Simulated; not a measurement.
```
Lu Se K
1.0
     4.03041    0.00000    0.00000
    -2.01520    3.49043    0.00000
     0.00000    0.00000   23.06352
Lu Se K
3 6 3
Direct
  0.33333 0.66667 0.16667
  0.00000 0.00000 0.50000
  0.66667 0.33333 0.83333
  0.00000 0.00000 0.23030
  0.66667 0.33333 0.56363
  0.33333 0.66667 0.89697
  0.66667 0.33333 0.10303
  0.33333 0.66667 0.43637
  0.00000 0.00000 0.76970
  0.00000 0.00000 0.00000
  0.66667 0.33333 0.33333
  0.33333 0.66667 0.66667
```

Space group R-3m; built by placing these elements on a known structure type; not relaxed (largest force 1.0 eV/Å); computed pressure about 3 GPa in this cell.

These are results of an electronic-structure code, DFT, PAW plane waves, r2SCAN, not measurements.

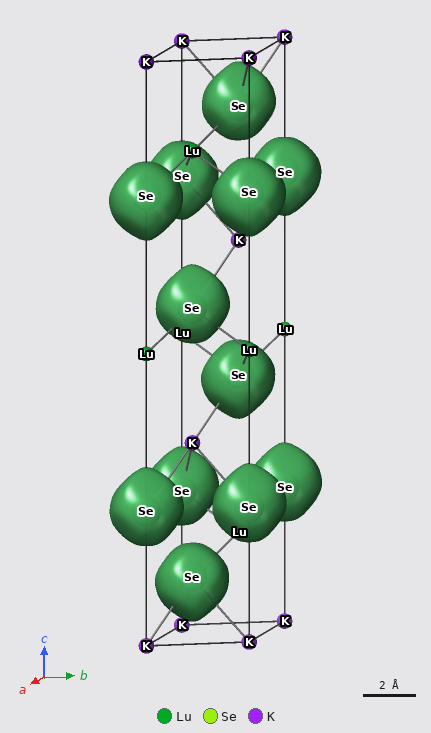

KLuSe$_{2}$. Isosurface of the electron localisation function at 0.65 (green), seen slightly off an axis. Core shells are left out. Sticks mark near contacts.

In a PAW calculation such maps are meaningful between the atoms, not at the nuclei.

Question: What do the ELF domains correspond to?

Answer: At this value the surface marks out six regions wrapped around Se (the valence shell of each), counted in one cell of 12 atoms. Regions shared between cells count once. Profiles from the grid: Lu–Se (2.75 Å): the ELF is about 0.40 at the midpoint. K–Se (3.33 Å): the ELF is about 0.15 at the midpoint and 0.05 at its lowest between the atoms (a closed-shell, largely ionic contact).

Question: Does the calculation make it a metal, or give it a gap?

Answer: It is gapped, with a Kohn–Sham gap of 2.3 eV at the computed k-points, an upper bound to the gap of this method.

Question: Which way does charge flow, and how much by Bader's partition?

Answer: Electrons move from Lu and K towards Se. Bader charges: Lu +1.91, Se −1.36 and K +0.80 e.

Time and hardware: the run behind this (4 atoms in its input) took 94 s on one thread (processor not recorded). The program was a development build.
